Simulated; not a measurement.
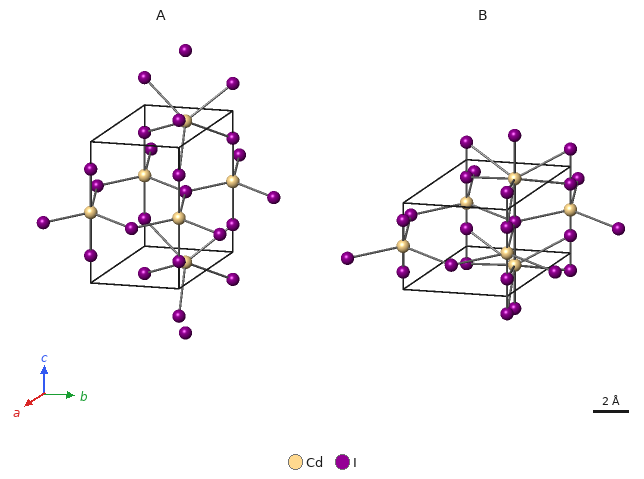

Two geometries of a crystal of Cd₂I₃ (a generated structure, set up in P-6m2) (coarse preliminary run), drawn at one scale. One is the start of a relaxation, the other its converged end. The picture is a ball-and-stick view of the cell of the calculation, seen from a free direction.

All numbers below come from DFT PBE, scalar-relativistic, plane waves, PAW. Settings: plane-wave cutoff 420 eV; k-point mesh 3 × 3 × 4; occupations gaussian; smearing width 0.1 eV; no spin polarisation; cell and atoms relaxed; force threshold 0.04 eV/Å; at most 70 steps.

Q: Which geometry has the lower energy?

A: Structure A is the relaxed one. The largest moves relative to the cell, 0.075 Å, are those of I atoms. Cd stays in place. Cell: a = b 6.050 → 5.143 Å (−15.0 %), c 5.848 → 9.545 Å (+63.2 %). Volume +18.0 %. Some distances before and after: I–I 3.489 → 5.845 Å, Cd–I 2.924 → 4.773 Å, I–I 2.359 → 3.700 Å, Cd–I 1.744 → 2.922 Å. Near contacts open: Cd–I (2.92 → 4.77 Å), I–I (2.36 → 3.70 Å). The space group stays P-6m2 (No. 187). After 19 accepted moves (22 points after the start) the energy has fallen by 33.635 eV per cell of the calculation. Largest force component: 46 eV/Å at the start, 0.0054 eV/Å at the end. The pressure goes from 72.65 to −0.15 GPa. The SCF was repeated 3 times at an unchanged geometry on a basis and grid sized afresh for the cell, which shifted the energy by 1.066 eV per cell of the calculation at most.

Limits of the set-up: an odd number of electrons was run without spin polarisation, which fails if the electron would localise.

The PBE cell relaxation behind this (5 atoms in its input) took 1.9 min on one thread of AMD EPYC 9R14 (Zen 4), with a peak memory of 0.53 GiB. The command was `dft run input.yaml --threads 1 --pin off --max-ram 2560MiB --backend cpu --events-out ev --progress --plain --runs-dir out`. The host was shared, and the program was a development build.
